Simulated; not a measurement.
# C(111) with OH on 50 % of the top atoms and H on the rest: bands and core levels

Aim: core-level components, unfolded bands and work function of C(111) with OH on 50 % of the top atoms and H on the rest.

Method: DFT, PBE, plane-wave PAW, scalar-relativistic; PAW set soft_1, in the first sound run; inputs show where later runs differ.

### 1. The structure

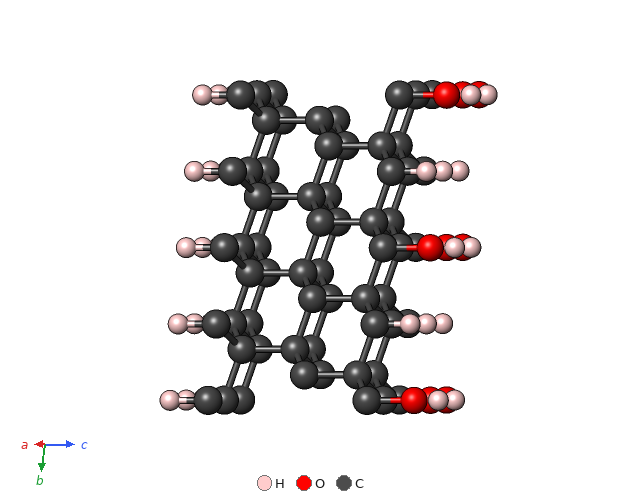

The starting structure, seen from the side, with the c axis across the page (hydrogen pink, oxygen red, carbon dark grey). 1×2×1 cells are drawn. Some periodic images of atoms are drawn too.

The cell holds 34 atoms: 8 H, 2 O and 24 C. Its edges and angles: a = 5.044 Å, b = 5.044 Å, c = 21.514 Å, α = 90.0°, β = 90.0°, γ = 60.0°. It derives from C. How the cell was made: terminated face; group: OH; share of top atoms: 0.5; rest: H; oxygen in back bonds: 0; lower face: H. Regions: ad, 6 atoms (2 O and 4 H); L1, 4 atoms (4 C); L2, 4 atoms (4 C); L3, 4 atoms (4 C); mid, 4 atoms (4 C); rest, 12 atoms (8 C and 4 H). Vacuum lies along c.

### 2. Relaxation

The cut or typed positions aren't at rest, and spectra shift with geometry, so the relaxation comes first. 12 atoms are held to stand for the bulk. A dipole correction cancels the field between unlike faces.

Contents of input.yaml:

```yaml
crystal:
  lattice:
    - [5.044499777, 0.0, 0.0]
    - [2.5222498885, 4.3686649563, 0.0]
    - [0.0, 0.0, 21.5136689229]
  atoms:
    - { symbol: H, position: [0.174447426, 0.0, 0.674625466] }
    - { symbol: H, position: [0.674447426, 0.0, 0.674625466] }
    - { symbol: O, position: [0.0, 0.0, 0.656032636] }
    - { symbol: O, position: [0.5, 0.0, 0.656032636] }
    - { symbol: H, position: [0.0, 0.5, 0.639763909] }
    - { symbol: H, position: [0.5, 0.5, 0.639763909] }
    - { symbol: C, position: [0.0, 0.0, 0.592352191] }
    - { symbol: C, position: [0.5, 0.0, 0.592352191] }
    - { symbol: C, position: [0.0, 0.5, 0.592352191] }
    - { symbol: C, position: [0.5, 0.5, 0.592352191] }
    - { symbol: C, position: [0.833333333, 0.333333333, 0.568420796] }
    - { symbol: C, position: [0.333333333, 0.333333333, 0.568420796] }
    - { symbol: C, position: [0.833333333, 0.833333333, 0.568420796] }
    - { symbol: C, position: [0.333333333, 0.833333333, 0.568420796] }
    - { symbol: C, position: [0.833333333, 0.333333333, 0.496626612] }
    - { symbol: C, position: [0.333333333, 0.333333333, 0.496626612] }
    - { symbol: C, position: [0.833333333, 0.833333333, 0.496626612] }
    - { symbol: C, position: [0.333333333, 0.833333333, 0.496626612] }
    - { symbol: C, position: [0.166666667, 0.166666667, 0.472695217] }
    - { symbol: C, position: [0.666666667, 0.166666667, 0.472695217] }
    - { symbol: C, position: [0.166666667, 0.666666667, 0.472695217] }
    - { symbol: C, position: [0.666666667, 0.666666667, 0.472695217] }
    - { symbol: C, position: [0.166666667, 0.166666667, 0.400901033] }
    - { symbol: C, position: [0.666666667, 0.166666667, 0.400901033] }
    - { symbol: C, position: [0.166666667, 0.666666667, 0.400901033] }
    - { symbol: C, position: [0.666666667, 0.666666667, 0.400901033] }
    - { symbol: C, position: [0.0, 0.0, 0.376969639] }
    - { symbol: C, position: [0.5, 0.0, 0.376969639] }
    - { symbol: C, position: [0.0, 0.5, 0.376969639] }
    - { symbol: C, position: [0.5, 0.5, 0.376969639] }
    - { symbol: H, position: [0.0, 0.0, 0.325374534] }
    - { symbol: H, position: [0.5, 0.0, 0.325374534] }
    - { symbol: H, position: [0.0, 0.5, 0.325374534] }
    - { symbol: H, position: [0.5, 0.5, 0.325374534] }
kpoints:
  mp_grid: { grid: [6, 6, 1] }
scf:
  occupations: { method: fermi_dirac, width: 0.02 }
  n_extra_bands: 24
hamiltonian:
  xc: pbe
  pseudopotentials: { kind: paw, paw: { folder: soft_1 } }
output:
  forces: true
  write_potential: true
  volumetric_format: []
efield:
  axis: 3
  dipole_correction: true
relax:
  f_tol: 0.03
  max_steps: 70
  constraints: [{ sites: [22, 23, 24, 25, 26, 27, 28, 29, 30, 31, 32, 33] }]
```

The run is started by

```bash
$ dft run input.yaml --threads 4 --pin off --max-ram 11264MiB --backend cpu --events-out ev --progress --plain --runs-dir out
```

Numbers of over 12 decimals in the logs are rounded to 6 here.

The log of the run:

```text
scf.n_extra_bands = 24 over 58 filled bands (N_el = 116.0): the run solves 82 bands
Engine: dft, x86_64-unknown-linux-gnu
Pseudopotentials: kind: paw
Pseudopotential: H, paw, valence charge 1, recommended cutoff 420 eV (normal), soft_1/H.paw
Pseudopotential: O, paw, valence charge 6, recommended cutoff 420 eV (normal), soft_1/O.paw
Pseudopotential: C, paw, valence charge 4, recommended cutoff 420 eV (normal), soft_1/C.paw
Functional definition: PBE
  parameter kappa = 0.804
  parameter beta = 0.066725
  exchange = pbe_x(kappa = kappa, mu = beta*pi^2/3)
  correlation = pbe_c(beta = beta)
Crystal: 34 atoms, lattice volume = 474.112 Å³
Basis set: ecut = 420 eV, 9317 PW (Γ), exchange–correlation on 72×72×288 points (8 copies of the dense FFT grid, shifted against one another)
Bands: 82, of which v1, the nominal top of the filled ones, is band 58 counted from 1 (57 counted from 0)
Symmetry: 2 space group operations
Space group: P1 (ITA 1), of the structure as read, at distance tolerance 7.8e-5 Å
k-points: 20 of 36 (time reversal used)
Non-local potential: H, projectors of the file, l = 0: 2, l = 1: 1
Non-local potential: O, projectors of the file, l = 0: 2, l = 1: 2, l = 2: 1
Non-local potential: C, projectors of the file, l = 0: 2, l = 1: 2, l = 2: 1
PAW form: soft (Blöchl's): semilocal exchange-correlation on the pseudo side does not see the compensation charge
PAW one-centre angular grid: H, 110 points (default); XC on 64 Gauss nodes
PAW one-centre angular grid: O, 110 points (default); XC on 64 Gauss nodes
PAW one-centre angular grid: C, 110 points (default); XC on 64 Gauss nodes
Initial density: superposition of atomic densities (neutral atoms: chi_scale 0, normalization atom)
Initial wavefunctions: pseudopotential atomic-orbital guess
Functional: x = pbe(κ = 0.804, μ = 0.219515), c = pbe(β = 0.066725)
SCF iter   1: F=—  HF=-7293.874240 eV  |F-HF|=—  |Δ(HF+E_count)|=         —  Δρ=9.36e-2  dr2=3.54e1  ethr=3.10e-3  p=-0.000 e·Å  D=-1.21e-7 V/Å  ΔV_dip=0.00 eV  dr2_dipole=4.18e-2  V_vac-E_F(+/−)=7.02/7.02 eV  ⟨swp⟩=9.4  Hψ=10509  notcnv=0  defer=148
efield: sawtooth ramp at fractional position 0.9500 (placed from the atoms, in the widest stretch of the axis that holds none; the zero of the levels goes with the place), width 0.1000; the density the first Hamiltonian is built on has a dipole p = -0.000 e·Å; the dipole correction subtracts the counter field D = -1.21e-7 V/Å, which shifts the + side's vacuum level by +0.00 eV against the − side's; the planar-averaged density in the ramp window peaks in size at 4.7e-6 e/Å³
preconditioner: auto → Resta (q_TF=auto, 2.158 Å⁻¹)  ε∞=2.2  [insulator: Δε(μ)=5.871 eV  Ē_g=16.876 eV  σ=0.020 eV  W_gap=1.00  n_scr=80 (ndim 8)  ℏωp=18.4 eV  f_vac=0.547  D(μ)=0.00/eV (n_scr^D=0)  ε∞_Penn≈2.2  vacuum switching on, ρ_ref=2.1e-2 e/Å³]
SCF iter   2: F=—  HF=-7283.439468 eV  |F-HF|=—  |Δ(HF+E_count)|=    1.04e1  Δρ=4.28e-2  dr2=6.13e0  ethr=3.10e-3  p=-0.128 e·Å  D=-4.89e-2 V/Å  ΔV_dip=1.05 eV  dr2_dipole=1.50e-2  V_vac-E_F(+/−)=4.53/3.48 eV  ⟨swp⟩=7.0  Hψ=4145  notcnv=0  defer=374
SCF iter   3: F=—  HF=-7281.805208 eV  |F-HF|=—  |Δ(HF+E_count)|=    1.63e0  Δρ=1.23e-2  dr2=5.84e-1  ethr=3.10e-3  p=0.011 e·Å  D=4.13e-3 V/Å  ΔV_dip=-0.09 eV  dr2_dipole=3.42e-2  V_vac-E_F(+/−)=2.41/2.50 eV  ⟨swp⟩=10.4  Hψ=5350  notcnv=0  defer=365
SCF iter   4: F=—  HF=-7281.698986 eV  |F-HF|=—  |Δ(HF+E_count)|=   1.06e-1  Δρ=3.43e-3  dr2=3.42e-2  ethr=5.03e-4  p=-0.088 e·Å  D=-3.36e-2 V/Å  ΔV_dip=0.72 eV  dr2_dipole=4.10e-3  V_vac-E_F(+/−)=2.85/2.12 eV  ⟨swp⟩=8.3  Hψ=3716  notcnv=0  defer=382
SCF iter   5: F=—  HF=-7281.704092 eV  |F-HF|=—  |Δ(HF+E_count)|=   5.11e-3  Δρ=1.08e-3  dr2=3.94e-3  ethr=2.95e-5  p=-0.049 e·Å  D=-1.88e-2 V/Å  ΔV_dip=0.40 eV  dr2_dipole=4.85e-4  V_vac-E_F(+/−)=2.61/2.21 eV  ⟨swp⟩=8.2  Hψ=3136  notcnv=0  defer=372
SCF iter   6: F=—  HF=-7281.705826 eV  |F-HF|=—  |Δ(HF+E_count)|=   1.73e-3  Δρ=3.38e-4  dr2=4.18e-4  ethr=3.40e-6  p=-0.061 e·Å  D=-2.33e-2 V/Å  ΔV_dip=0.50 eV  dr2_dipole=7.93e-5  V_vac-E_F(+/−)=2.69/2.19 eV  ⟨swp⟩=5.4  Hψ=3060  notcnv=0  defer=370
SCF iter   7: F=—  HF=-7281.706112 eV  |F-HF|=—  |Δ(HF+E_count)|=   2.86e-4  Δρ=1.09e-4  dr2=4.90e-5  ethr=3.60e-7  p=-0.056 e·Å  D=-2.13e-2 V/Å  ΔV_dip=0.46 eV  dr2_dipole=4.77e-6  V_vac-E_F(+/−)=2.66/2.20 eV  ⟨swp⟩=2.1  Hψ=2776  notcnv=0  defer=370
SCF iter   8: F=-7281.706145 eV  HF=-7281.706143 eV  |F-HF|=2.18e-6  |Δ(HF+E_count)|=   3.03e-5  Δρ=3.10e-5  dr2=2.63e-6  ethr=1.94e-8  p=-0.057 e·Å  D=-2.16e-2 V/Å  ΔV_dip=0.46 eV  dr2_dipole=4.78e-8  V_vac-E_F(+/−)=2.66/2.20 eV  ⟨swp⟩=12.0  Hψ=15693  notcnv=0
SCF 1 converged in 8 iterations: F = -7281.706145 eV  dr2 = 2.63e-6
  greatest PAW one-centre occupation: 0.861 electrons in one spin orbital (limit 2), on the O atom at site 3 (counted from 0), in its partial waves of l = 0
relax step   1: F+E_penalty+E_count = -7281.70614476 eV  Δ(F+E_penalty+E_count) = +0.000e0 eV  max|allowed force component| = 3.508e0 eV/Å  Δτ_max = 0.0000 Å  (8 SCF iters, dr2 threshold 2.25e-5 eV, accepted)
Initial density: handed on by an earlier stage of this run
Initial wavefunctions: those handed on with the density
iter 1 solved again at ethr=9.54e-5 eV; its pass at ethr=3.10e-3 eV (dr2=1.11e-1 eV) is discarded
SCF iter   1: F=—  HF=-7282.110128 eV  |F-HF|=—  |Δ(HF+E_count)|=         —  Δρ=6.92e-3  dr2=1.10e-1  ethr=9.54e-5  p=-0.057 e·Å  D=-2.16e-2 V/Å  ΔV_dip=0.46 eV  dr2_dipole=9.22e-4  V_vac-E_F(+/−)=2.66/2.19 eV  ⟨swp⟩=4.5  Hψ=6759  notcnv=0  defer=372
efield: sawtooth ramp at fractional position 0.9500 (handed on by an earlier solve), width 0.1000; the density the first Hamiltonian is built on has a dipole p = -0.057 e·Å; the dipole correction subtracts the counter field D = -2.16e-2 V/Å, which shifts the + side's vacuum level by +0.46 eV against the − side's; the planar-averaged density in the ramp window peaks in size at 7.3e-6 e/Å³
preconditioner: auto → Resta (q_TF=auto, 2.158 Å⁻¹)  ε∞=2.4  [insulator: Δε(μ)=2.806 eV  Ē_g=15.752 eV  σ=0.020 eV  W_gap=1.00  n_scr=80 (ndim 8)  ℏωp=18.4 eV  f_vac=0.569  D(μ)=0.00/eV (n_scr^D=0)  ε∞_Penn≈2.4  vacuum switching on, ρ_ref=1.8e-2 e/Å³]
SCF iter   2: F=—  HF=-7282.080947 eV  |F-HF|=—  |Δ(HF+E_count)|=   2.92e-2  Δρ=2.92e-3  dr2=1.60e-2  ethr=9.51e-5  p=-0.073 e·Å  D=-2.77e-2 V/Å  ΔV_dip=0.60 eV  dr2_dipole=2.46e-4  V_vac-E_F(+/−)=2.80/2.20 eV  ⟨swp⟩=5.3  Hψ=2693  notcnv=0  defer=369
[...]
SCF iter   3: F=—  HF=-7282.183266 eV  |F-HF|=—  |Δ(HF+E_count)|=   6.47e-6  Δρ=5.42e-5  dr2=5.21e-6  ethr=8.99e-8  p=-0.125 e·Å  D=-4.77e-2 V/Å  ΔV_dip=1.03 eV  dr2_dipole=9.37e-8  V_vac-E_F(+/−)=3.24/2.21 eV  ⟨swp⟩=2.1  Hψ=2473  notcnv=0  defer=361
SCF iter   4: F=—  HF=-7282.183347 eV  |F-HF|=—  |Δ(HF+E_count)|=   8.11e-5  Δρ=1.42e-5  dr2=4.05e-7  ethr=4.49e-9  p=-0.125 e·Å  D=-4.77e-2 V/Å  ΔV_dip=1.03 eV  dr2_dipole=1.80e-8  V_vac-E_F(+/−)=3.24/2.22 eV  ⟨swp⟩=2.0  Hψ=2439  notcnv=0  defer=361
SCF iter   5: F=-7282.183347 eV  HF=-7282.183347 eV  |F-HF|=1.65e-8  |Δ(HF+E_count)|=   1.07e-7  Δρ=2.87e-6  dr2=3.60e-8  ethr=8.62e-11  p=-0.125 e·Å  D=-4.77e-2 V/Å  ΔV_dip=1.03 eV  dr2_dipole=2.72e-9  V_vac-E_F(+/−)=3.24/2.21 eV  ⟨swp⟩=10.5  Hψ=11911  notcnv=0
SCF 5 converged in 5 iterations: F = -7282.183347 eV  dr2 = 3.60e-8
relax step   5: F+E_penalty+E_count = -7282.18334678 eV  Δ(F+E_penalty+E_count) = -6.061e-4 eV  max|allowed force component| = 1.779e-2 eV/Å  Δτ_max = 0.0063 Å  (5 SCF iters, accepted)
NSCF: frozen V_eff on 20 k-points
the search or the solves at the SCF's close seem to have found levels that the self-consistency loop had missed (the run counts 4). By its estimate they hold under 1e-12 electrons; where the run keeps them, the occupations were computed again with them
WARN: The output density's exchange-correlation potential varies sharply where the density is thin. Do not read a vacuum level from v_tot or v_xc, or from such a field of the output density. On a cell that repeats whose density bears no net charge and no dipole along the vacuum's axis use v_es (v_loc + v_h of the components); under efield.dipole_correction with no amplitude use v_es + v_field, which holds any externa [...]
SCF converged after 5 iterations
Free energy (F): -7282.183347 eV
Harris-Foulkes:  -7282.183347 eV  (|F-HF|=1.65e-8)
Internal energy: -7282.183347 eV  (E = F + TS)
E sigma→0 (E₀):  -7282.183347 eV
Fermi energy:    2.801496 eV
Dipole field:    D = -0.047650 V/Å  (p = -0.124848 e·Å, saw-weighted, corrected)
Work function:   Φ+ = 3.2407 eV   Φ− = 2.2156 eV
Levels:          The Fermi level and band energies are counted from a zero that moves with the ramp; work functions are not
--- Per-component energies (eV) ---
  E_band       = -830.993591
  E_kinetic    = 2600.486385
  E_local      = -86259.935857  (includes V_loc(G=0)·N_el)
  E_nonlocal   = 661.382727
  E_hartree    = 42065.355097
  E_xc         = -1357.083332
  E_vxc        = -1685.326674  (∫ρ·V_xc dr)
  E_paw        = -2730.470416  (= ΣΔE_a)
  E_vpaw       = -278.716497  (= ΣTr[D̂ρ^β])
  E_aug_tail   = -0.006089  (compensation charges beyond the density's cutoff)
  E_efield     = 0.002975  (sawtooth field / dipole correction)
  E_vefield    = 0.397111  (∫n·V_field dr)
  E_ewald      = 37738.085166
  E_smearing   = -0.000000  (= −TS)
  E_closure    = -0.000000  (closes the sum)
  Σ components = -7282.183347   (vs F -7282.183347, Δ=0.00e0)
--- Forces (eV/Å), atoms counted from 1 ---
  atom   1  H     -0.00869710    -0.00038986     0.00151186
  atom   2  H     -0.00869710    -0.00038986     0.00151186
  atom   3  O      0.01470610    -0.00441592     0.00804689
  atom   4  O      0.01470610    -0.00441592     0.00804689
  atom   5  H     -0.00045987     0.00079719    -0.01017329
  atom   6  H     -0.00045987     0.00079719    -0.01017329
  atom   7  C     -0.00542735     0.00422396     0.01778936
  atom   8  C     -0.00542735     0.00422396     0.01778936
  atom   9  C     -0.00077298    -0.01012665    -0.00642816
  atom  10  C     -0.00077298    -0.01012665    -0.00642816
  atom  11  C      0.00119653    -0.00360176    -0.00226696
  atom  12  C      0.00119653    -0.00360176    -0.00226696
  atom  13  C      0.00160639     0.01228228    -0.01674002
  atom  14  C      0.00160639     0.01228228    -0.01674002
  atom  15  C      0.00168480     0.01098169    -0.00768772
  atom  16  C      0.00168480     0.01098169    -0.00768772
  atom  17  C     -0.00246717    -0.00834621     0.00870137
  atom  18  C     -0.00246717    -0.00834621     0.00870137
  atom  19  C      0.00026954    -0.00185781     0.00814396
  atom  20  C      0.00026954    -0.00185781     0.00814396
  atom  21  C      0.00049565     0.00287640    -0.00388087
  atom  22  C      0.00049565     0.00287640    -0.00388087
  atom  23  C     -0.00011435    -0.01937972    -0.92106663
  atom  24  C     -0.00011435    -0.01937972    -0.92106663
  atom  25  C     -0.00202007     0.01619282    -0.84822925
  atom  26  C     -0.00202007     0.01619282    -0.84822925
  atom  27  C     -0.00004217     0.00145604     0.76175775
  atom  28  C     -0.00004217     0.00145604     0.76175775
  atom  29  C      0.00022864    -0.00086028     0.78707044
  atom  30  C      0.00022864    -0.00086028     0.78707044
  atom  31  H     -0.00001691    -0.00124300     0.11064901
  atom  32  H     -0.00001691    -0.00124300     0.11064901
  atom  33  H     -0.00015700     0.00138365     0.11273108
  atom  34  H     -0.00015700     0.00138365     0.11273108
  max |Σ_I F_I| component: 1.42e-4 eV/Å
--- Band table (eV; the first three rows and the last of 20) ---
  k-point 0: bands = [... 54 lower, 0.3701, 0.3962, 1.3613, 1.3772, 4.2184, 5.1912, 5.7178, 6.7362, ... 20 higher]
  k-point 1: bands = [... 54 lower, -0.2013, 0.1116, 0.6764, 1.1242, 4.3832, 5.3692, 5.9136, 6.6374, ... 20 higher]
  k-point 2: bands = [... 54 lower, -0.5726, -0.4910, -0.1949, 0.5003, 4.8664, 5.8182, 6.4349, 6.5581, ... 20 higher]
  k-point 19: bands = [... 54 lower, -0.6293, -0.6293, -0.1767, -0.1767, 5.6232, 5.6232, 6.7983, 6.7983, ... 20 higher]
--- Relaxed structure (5 steps of the walk, 5 accepted, 0 SCFs on fresh bases) ---
  F+E_penalty+E_count = -7282.18334678 eV   max|allowed force component| = 1.779e-2 eV/Å
  atoms:
    - { symbol: H, position: [0.169414, 0.00998008, 0.674910] }
    - { symbol: H, position: [0.669414, 0.00998008, 0.674910] }
    - { symbol: O, position: [-0.00851892, -0.00444159, 0.659465] }
    - { symbol: O, position: [0.491481, -0.00444159, 0.659465] }
    - { symbol: H, position: [0.00154185, 0.498268, 0.642652] }
    - { symbol: H, position: [0.501542, 0.498268, 0.642652] }
    - { symbol: C, position: [1.725712881810336e-5, -0.000354005, 0.592439] }
    - { symbol: C, position: [0.500017, -0.000354005, 0.592439] }
    - { symbol: C, position: [0.000647927, 0.498693, 0.591649] }
    - { symbol: C, position: [0.500648, 0.498693, 0.591649] }
    - { symbol: C, position: [0.833172, 0.333638, 0.568625] }
    - { symbol: C, position: [0.333172, 0.333638, 0.568625] }
    - { symbol: C, position: [0.833981, 0.831888, 0.569002] }
    - { symbol: C, position: [0.333981, 0.831888, 0.569002] }
    - { symbol: C, position: [0.833720, 0.332533, 0.496661] }
    - { symbol: C, position: [0.333720, 0.332533, 0.496661] }
    - { symbol: C, position: [0.832942, 0.833975, 0.496768] }
    - { symbol: C, position: [0.332942, 0.833975, 0.496768] }
    - { symbol: C, position: [0.166648, 0.166666, 0.472669] }
    - { symbol: C, position: [0.666648, 0.166666, 0.472669] }
    - { symbol: C, position: [0.166672, 0.666578, 0.472868] }
    - { symbol: C, position: [0.666672, 0.666578, 0.472868] }
    - { symbol: C, position: [0.166667, 0.166667, 0.400901033] }
    - { symbol: C, position: [0.666667, 0.166667, 0.400901033] }
    - { symbol: C, position: [0.166666667, 0.666667, 0.400901033] }
    - { symbol: C, position: [0.666667, 0.666667, 0.400901033] }
    - { symbol: C, position: [0.0, 0.0, 0.376969639] }
    - { symbol: C, position: [0.5, 0.0, 0.376969639] }
    - { symbol: C, position: [-5.551115123125783e-17, 0.500000, 0.376969639] }
    - { symbol: C, position: [0.500000, 0.500000, 0.376969639] }
    - { symbol: H, position: [0.0, 0.0, 0.325374534] }
    - { symbol: H, position: [0.5, 0.0, 0.325374534] }
    - { symbol: H, position: [-5.551115123125783e-17, 0.500000, 0.325374534] }
    - { symbol: H, position: [0.500000, 0.500000, 0.325374534] }
```

Wall time 62 s (4 threads of Intel Xeon 6975P-C (Granite Rapids), shared host); peak memory 1.4 GiB.

[end of part 1 of 4]

[Logs are printed without paths, hosts, clocks, repeated set-up lines and the standing remarks that a program may print on its own settings, such as how far it seeks lower states.]

[Hosts, paths, dates, database ids (printed as entryN), source tags and the programs' standing remarks are cut or masked in the printed files.]

[Maps of the electrostatic potential energy from the program leave out the sawtooth potential of an applied field or a dipole correction, so their vacuum need not be flat; work functions include it.]
